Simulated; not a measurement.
Given this structure:

```
K Y F
1.0
     0.00000    5.77195    5.77195
     5.77195    0.00000    5.77195
     5.77195    5.77195    0.00000
K Y F
2 6 20
Direct
  0.75000 0.75000 0.75000
  0.25000 0.25000 0.25000
  0.24039 0.75961 0.75961
  0.75961 0.24039 0.75961
  0.75961 0.24039 0.24039
  0.24039 0.75961 0.24039
  0.75961 0.75961 0.24039
  0.24039 0.24039 0.75961
  0.88752 0.88752 0.88752
  0.66256 0.11248 0.11248
  0.88752 0.88752 0.33744
  0.11248 0.66256 0.11248
  0.33744 0.88752 0.88752
  0.11248 0.11248 0.11248
  0.88752 0.33744 0.88752
  0.11248 0.11248 0.66256
  0.83195 0.50000 0.50000
  0.83195 0.50000 0.16805
  0.50000 0.83195 0.16805
  0.50000 0.83195 0.50000
  0.16805 0.50000 0.50000
  0.50000 0.16805 0.50000
  0.50000 0.16805 0.83195
  0.16805 0.50000 0.83195
  0.16805 0.83195 0.50000
  0.50000 0.50000 0.83195
  0.50000 0.50000 0.16805
  0.83195 0.16805 0.50000
```

### Interpret the file: composition, symmetry and coordination.

Its composition is KY3F10. Space group Fm-3m (No. 225), lattice face-centred cubic. In the cell are 2 K, 6 Y, 20 F, which makes 2 formula units. Every K atom has 16 F at 2.75 to 3.20 Å as neighbours. Each Y atom is coordinated by eight F at 2.20 to 2.36 Å. F takes two kinds of site: eight a cell with three Y and one K in a distorted tetrahedral arrangement (2.36 Å to Y, 2.75 Å to K); twelve a cell with two K and two Y (3.20 Å to K, 2.20 Å to Y). The bonds build a three-dimensional framework.

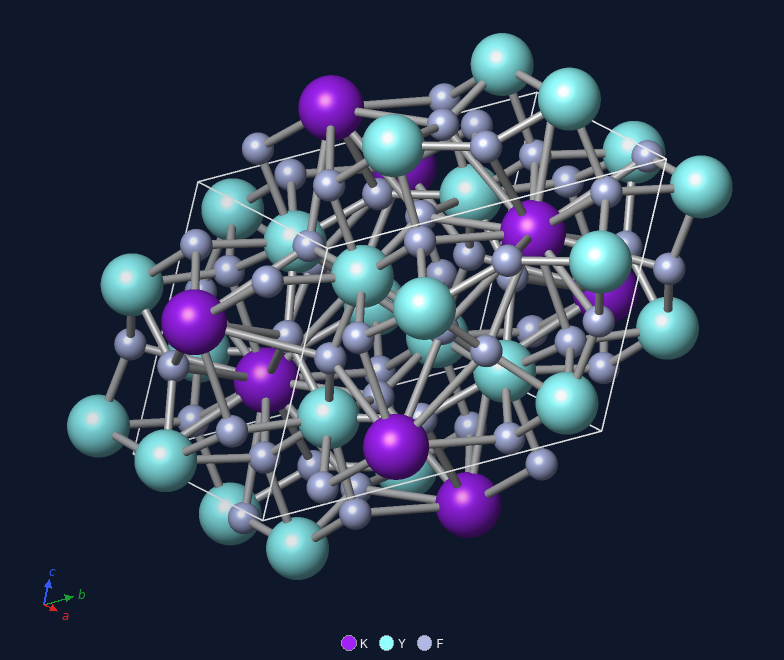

This ball-and-stick model is shown slightly off an axis. Atoms at the boundary of the unit cell (the box) are drawn once for each face, edge or corner they touch. Bonds that leave the box are completed with the atoms at their other ends. Colours: potassium purple, yttrium light teal, fluorine light blue.

Its origin is a structure as deposited in the Crystallography Open Database. Earlier steps of the study may have refined or changed the cell and positions. A calculation with the program used it as input.

Timing: the run behind this (28 atoms in its input) took 73 s (wall time) on one thread (processor not recorded). Command: `dft run input.yaml --threads 1 --pin off --max-ram 3072MiB --backend cpu --events-out ev --progress --plain --runs-dir out`. The program was a development build.
